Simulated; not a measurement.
## Molecular dynamics of GaSb (part 2 of 2)

Continued. System: GaSb (P6₃mc, 16 atoms in the cell). Method: DFT, PBEsol, plane waves, PAW; cutoff 420 eV, 3×3×2 k-mesh, Fermi–Dirac smearing of 0.112 eV. The structure was built on a prototype by a generator. The run did not end well. The geometry comes from this level: r2SCAN. It belongs to a series of runs on one base structure; here: nve at 1300 K.

Geometry of the input (Å; fractional positions):
```
8.6473  0.0000  0.0000
-4.3236  7.4888  0.0000
0.0000  0.0000  7.1200
Ga 0.1667  0.3333  0.0005
Ga 0.3333  0.1667  0.5005
Sb 0.1667  0.3333  0.3745
Sb 0.3333  0.1667  0.8745
Ga 0.1667  0.8333  0.0005
Ga 0.3333  0.6667  0.5005
Sb 0.1667  0.8333  0.3745
Sb 0.3333  0.6667  0.8745
Ga 0.6667  0.3333  0.0005
Ga 0.8333  0.1667  0.5005
Sb 0.6667  0.3333  0.3745
Sb 0.8333  0.1667  0.8745
Ga 0.6667  0.8333  0.0005
Ga 0.8333  0.6667  0.5005
Sb 0.6667  0.8333  0.3745
Sb 0.8333  0.6667  0.8745
```

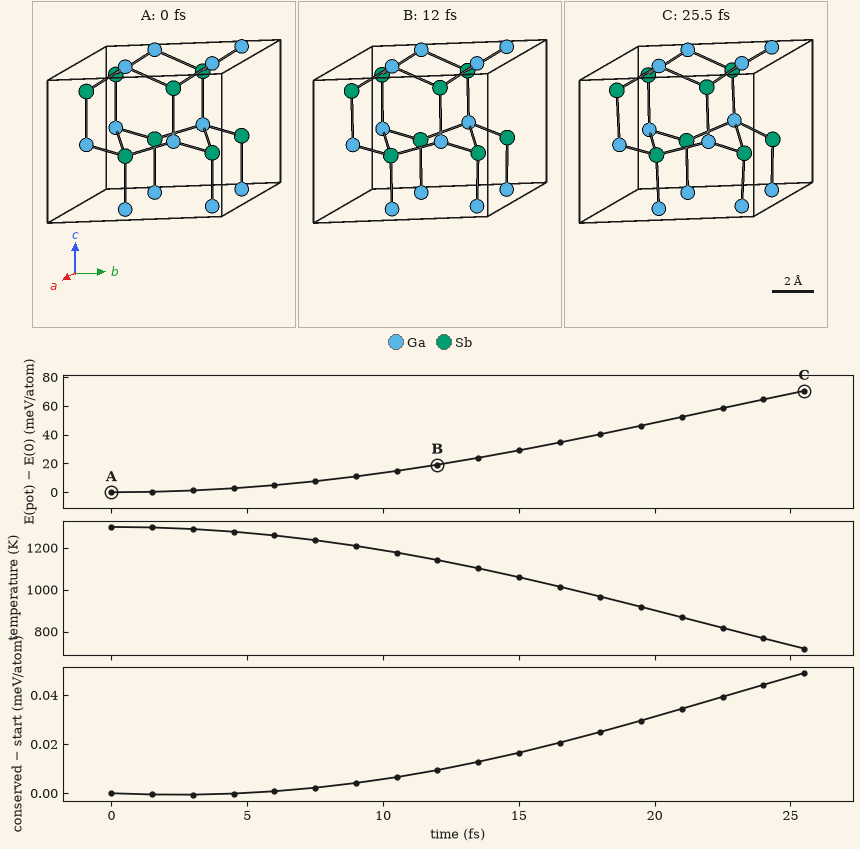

Fig. 1: Frames of the molecular dynamics (ball-and-stick, simulation cell, seen slightly off an axis) above the curves, on which the letters mark them. The trajectory kept here has 18 frames over 25.5 fs. The temperature starts at 1300 K, ranges from 719 to 1300 K and averages 915 K over the second half. The potential energy ends 70.4 meV/atom above its first value. The conserved quantity stays within 0.05 meV/atom. With the common drift removed, the root-mean-square displacement is 0.14 Å.

```
preconditioner: auto → Kerker (q_TF=auto, 2.419 Å⁻¹)  [metal: Δε(μ)=0.118 eV  Ē_g=13.743 eV  σ=0.112 eV  W_gap=0.25  n_scr=118 (ndim 8)  ℏωp=20.8 eV  f_vac=0.074  D(μ)=1.25/eV (n_scr^D=0)]
Step cancelled. What follows is not a result of the run: it is the report of the last solve that finished, which converged after 2 SCF iterations.
Free energy (F): -81210.940283 eV
Harris-Foulkes:  -81210.940283 eV  (|F-HF|=1.69e-9)
Internal energy: -81210.884117 eV  (E = F + TS)
E sigma→0 (E₀):  -81210.912200 eV
Entropy (-TS):   -0.056166 eV (-3.510 meV/atom)
Fermi energy:    7.649212 eV
--- Per-component energies (eV) ---
  E_band       = -2138.217396
  E_kinetic    = 2588.379672
  E_local      = -31536.917629  (includes V_loc(G=0)·N_el)
  E_nonlocal   = 6320.406200
  E_hartree    = 14486.528207
  E_xc         = -1646.406798
  E_vxc        = -1235.707152  (∫ρ·V_xc dr)
  E_paw        = -51595.145509  (= ΣΔE_a)
  E_vpaw       = -7247.434764  (= ΣTr[D̂ρ^β])
  E_aug_tail   = -0.000929  (compensation charges beyond the density's cutoff)
  E_ewald      = -19837.286009
  E_core_change = 9.558679  (= ΣΔE_core)
  E_smearing   = -0.056166  (= −TS)
  E_closure    = 0.000000  (closes the sum)
  Σ components = -81210.940283   (vs F -81210.940283, Δ=0.00e0)
--- Forces (eV/Å), atoms counted from 1 ---
  atom   1  Ga     1.06916021    -0.94782166     0.33516256
  atom   2  Ga    -0.05981066    -0.86393479     0.27281668
  atom   3  Sb     0.22907911     0.78624818     0.49285810
  atom   4  Sb    -0.36795200    -0.22398749    -0.11794046
  atom   5  Ga    -1.11167573     0.56459549    -0.87877764
  atom   6  Ga    -0.01165927     0.15746640    -2.09663987
  atom   7  Sb     0.14228236     0.17189036     2.04806260
  atom   8  Sb    -0.61743858     0.09572833    -0.01876370
  atom   9  Ga     0.42416708    -0.28273747    -0.03344915
  atom  10  Ga    -0.27678132    -0.52684006     0.25753934
  atom  11  Sb     0.14323672     0.85397059    -0.25406497
  atom  12  Sb    -1.18449616    -0.21731791    -0.46464718
  atom  13  Ga     1.13127661     1.03849897     0.75139467
  atom  14  Ga     1.31040184    -1.03556870     0.32028030
  atom  15  Sb    -1.60949082     0.41435064    -0.19701451
  atom  16  Sb     0.78969949     0.01545405    -0.41683609
  max |Σ_I F_I| component: 1.93e-5 eV/Å
End of that report.
Error: SIGTERM received: cancelled by the caller after 1 completed SCF iterations
```

**Trajectory as extended XYZ (Å, eV, eV/Å), 6 of the 18 frames kept, from step=0 to step=17**
```
16
Lattice="8.6473 0.0000 0.0000 -4.3236 7.4888 0.0000 0.0000 0.0000 7.1200" Properties=species:S:1:pos:R:3:forces:R:3 step=0 time_fs=0.0 energy=-81212.06745 temperature=1300.0
Ga    0.0000    2.4963    0.0032    0.0000   0.0000   0.0071
Ga    2.1618    1.2481    3.5632    0.0000   0.0000   0.0071
Sb    0.0000    2.4963    2.6668    0.0000   0.0000  -0.0071
Sb    2.1618    1.2481    6.2268    0.0000   0.0000  -0.0071
Ga   -2.1618    6.2406    0.0032    0.0000   0.0000   0.0071
Ga    0.0000    4.9925    3.5632    0.0000   0.0000   0.0071
Sb   -2.1618    6.2406    2.6668    0.0000   0.0000  -0.0071
Sb    0.0000    4.9925    6.2268    0.0000   0.0000  -0.0071
Ga    4.3236    2.4963    0.0032    0.0000   0.0000   0.0071
Ga    6.4855    1.2481    3.5632    0.0000   0.0000   0.0071
Sb    4.3236    2.4963    2.6668    0.0000   0.0000  -0.0071
Sb    6.4855    1.2481    6.2268    0.0000   0.0000  -0.0071
Ga    2.1618    6.2406    0.0032    0.0000   0.0000   0.0071
Ga    4.3236    4.9925    3.5632    0.0000   0.0000   0.0071
Sb    2.1618    6.2406    2.6668    0.0000   0.0000  -0.0071
Sb    4.3236    4.9925    6.2268    0.0000   0.0000  -0.0071
16
Lattice="8.6473 0.0000 0.0000 -4.3236 7.4888 0.0000 0.0000 0.0000 7.1200" Properties=species:S:1:pos:R:3:forces:R:3 step=3 time_fs=4.5 energy=-81212.02308 temperature=1277.1
Ga   -0.0324    2.4998   -0.0041    0.2278  -0.1940   0.0517
Ga    2.1603    1.2655    3.5464   -0.0108  -0.2030   0.0563
Sb   -0.0018    2.4945    2.6509    0.0405   0.1766   0.0854
Sb    2.1629    1.2546    6.2230   -0.0976  -0.0375  -0.0243
Ga   -2.1271    6.2346    0.0043   -0.2385   0.0880  -0.1615
Ga    0.0067    4.9921    3.6075   -0.0020   0.0268  -0.3597
Sb   -2.1565    6.2354    2.6334    0.0551   0.0465   0.3767
Sb    0.0041    4.9710    6.2358   -0.1055   0.0378  -0.0179
Ga    4.3106    2.5096    0.0092    0.1012  -0.0647  -0.0086
Ga    6.4992    1.2659    3.5662   -0.0437  -0.1126   0.0538
Sb    4.3260    2.4903    2.6777    0.0242   0.1969  -0.0465
Sb    6.4885    1.2361    6.2377   -0.2358  -0.0291  -0.0790
Ga    2.1355    6.2089   -0.0038    0.1817   0.1897   0.1386
Ga    4.3062    5.0201    3.5609    0.2249  -0.2005   0.0422
Sb    2.1780    6.2462    2.6672   -0.3021   0.0611  -0.0217
Sb    4.3138    5.0034    6.2363    0.1805   0.0181  -0.0855
16
Lattice="8.6473 0.0000 0.0000 -4.3236 7.4888 0.0000 0.0000 0.0000 7.1200" Properties=species:S:1:pos:R:3:forces:R:3 step=7 time_fs=10.5 energy=-81211.83031 temperature=1177.7
Ga   -0.0746    2.5035   -0.0136    0.5157  -0.4406   0.1285
Ga    2.1582    1.2878    3.5243   -0.0271  -0.4443   0.1232
Sb   -0.0042    2.4926    2.6300    0.0970   0.3952   0.2075
Sb    2.1641    1.2631    6.2178   -0.2084  -0.0937  -0.0500
Ga   -2.0820    6.2269    0.0051   -0.5356   0.2202  -0.3938
Ga    0.0155    4.9916    3.6649   -0.0073   0.0631  -0.8849
Sb   -2.1492    6.2285    2.5900    0.1094   0.0939   0.9027
Sb    0.0093    4.9423    6.2478   -0.2598   0.0743  -0.0191
Ga    4.2936    2.5271    0.0172    0.2205  -0.1430  -0.0224
Ga    6.5173    1.2890    3.5706   -0.1083  -0.2542   0.1187
Sb    4.3291    2.4828    2.6921    0.0596   0.4340  -0.1063
Sb    6.4918    1.2199    6.2520   -0.5434  -0.0800  -0.1876
Ga    2.1014    6.1675   -0.0124    0.4532   0.4499   0.3256
Ga    4.2841    5.0559    3.5582    0.5537  -0.4676   0.1104
Sb    2.1988    6.2539    2.6677   -0.7172   0.1607  -0.0623
Sb    4.3012    5.0180    6.2488    0.3980   0.0323  -0.1903
16
Lattice="8.6473 0.0000 0.0000 -4.3236 7.4888 0.0000 0.0000 0.0000 7.1200" Properties=species:S:1:pos:R:3:forces:R:3 step=10 time_fs=15.0 energy=-81211.60184 temperature=1060.0
Ga   -0.1046    2.5050   -0.0203    0.7114  -0.6116   0.1934
Ga    2.1565    1.3031    3.5082   -0.0394  -0.5991   0.1724
Sb   -0.0057    2.4919    2.6147    0.1397   0.5392   0.2964
Sb    2.1646    1.2693    6.2139   -0.2743  -0.1368  -0.0705
Ga   -2.0499    6.2219    0.0044   -0.7359   0.3256  -0.5634
Ga    0.0222    4.9914    3.7052   -0.0109   0.0909  -1.2832
Sb   -2.1436    6.2235    2.5591    0.1337   0.1215   1.2876
Sb    0.0128    4.9210    6.2567   -0.3789   0.0895  -0.0137
Ga    4.2816    2.5398    0.0231    0.2963  -0.1939  -0.0284
Ga    6.5305    1.3055    3.5742   -0.1597  -0.3504   0.1663
Sb    4.3316    2.4780    2.7027    0.0871   0.5878  -0.1532
Sb    6.4934    1.2077    6.2625   -0.7606  -0.1235  -0.2736
Ga    2.0772    6.1378   -0.0179    0.6683   0.6428   0.4663
Ga    4.2693    5.0814    3.5564    0.8063  -0.6605   0.1736
Sb    2.2131    6.2599    2.6679   -1.0221   0.2433  -0.1041
Sb    4.2924    5.0290    6.2579    0.5391   0.0351  -0.2658
16
Lattice="8.6473 0.0000 0.0000 -4.3236 7.4888 0.0000 0.0000 0.0000 7.1200" Properties=species:S:1:pos:R:3:forces:R:3 step=14 time_fs=21.0 energy=-81211.22976 temperature=868.2
Ga   -0.1414    2.5041   -0.0284    0.9349  -0.8154   0.2792
Ga    2.1542    1.3208    3.4874   -0.0534  -0.7672   0.2331
Sb   -0.0075    2.4923    2.5951    0.1935   0.6970   0.4104
Sb    2.1646    1.2772    6.2085   -0.3381  -0.1903  -0.0982
Ga   -2.0103    6.2166    0.0009   -0.9670   0.4659  -0.7633
Ga    0.0310    4.9916    3.7531   -0.0127   0.1288  -1.7799
Sb   -2.1357    6.2171    2.5211    0.1454   0.1519   1.7548
Sb    0.0164    4.8927    6.2687   -0.5271   0.0958  -0.0095
Ga    4.2668    2.5558    0.0309    0.3779  -0.2499  -0.0323
Ga    6.5475    1.3260    3.5798   -0.2285  -0.4604   0.2232
Sb    4.3351    2.4731    2.7164    0.1217   0.7564  -0.2136
Sb    6.4935    1.1910    6.2757   -1.0201  -0.1809  -0.3866
Ga    2.0480    6.1011   -0.0230    0.9476   0.8828   0.6407
Ga    4.2531    5.1123    3.5549    1.1193  -0.8928   0.2621
Sb    2.2295    6.2685    2.6680   -1.3889   0.3499  -0.1625
Sb    4.2821    5.0438    6.2692    0.6954   0.0283  -0.3575
16
Lattice="8.6473 0.0000 0.0000 -4.3236 7.4888 0.0000 0.0000 0.0000 7.1200" Properties=species:S:1:pos:R:3:forces:R:3 step=17 time_fs=25.5 energy=-81210.94028 temperature=719.1
Ga   -0.1660    2.5009   -0.0336    1.0692  -0.9478   0.3352
Ga    2.1522    1.3317    3.4725   -0.0598  -0.8639   0.2728
Sb   -0.0084    2.4939    2.5811    0.2291   0.7862   0.4929
Sb    2.1640    1.2828    6.2042   -0.3680  -0.2240  -0.1179
Ga   -1.9837    6.2142   -0.0041   -1.1117   0.5646  -0.8788
Ga    0.0375    4.9922    3.7834   -0.0117   0.1575  -2.0966
Sb   -2.1296    6.2126    2.4958    0.1423   0.1719   2.0481
Sb    0.0181    4.8717    6.2776   -0.6174   0.0957  -0.0188
Ga    4.2570    2.5670    0.0366    0.4242  -0.2827  -0.0334
Ga    6.5594    1.3399    3.5846   -0.2768  -0.5268   0.2575
Sb    4.3380    2.4709    2.7264    0.1432   0.8540  -0.2541
Sb    6.4917    1.1782    6.2849   -1.1845  -0.2173  -0.4646
Ga    2.0290    6.0764   -0.0249    1.1313   1.0385   0.7514
Ga    4.2445    5.1326    3.5546    1.3104  -1.0356   0.3203
Sb    2.2393    6.2756    2.6678   -1.6095   0.4144  -0.1970
Sb    4.2757    5.0549    6.2771    0.7897   0.0155  -0.4168
```

**What the run reported**

```csv
quantity,value
outcome,stopped at the time limit
mean temperature over the second half,915 K
trajectory,"17 steps, 25.5 fs"
ensemble,nve
temperature in the input,1300 K
time step,1.5 fs
space group of the start (tolerance 0.01 Å),P6₃mc (186)
wall time,7.6 min (CPU time 30 min)
peak memory,2 GiB
```

The run was cut off by its time limit, so the output is incomplete.

Hardware used: 4 threads of Arm Neoverse N1. The host was shared with other jobs. The program was a development build.
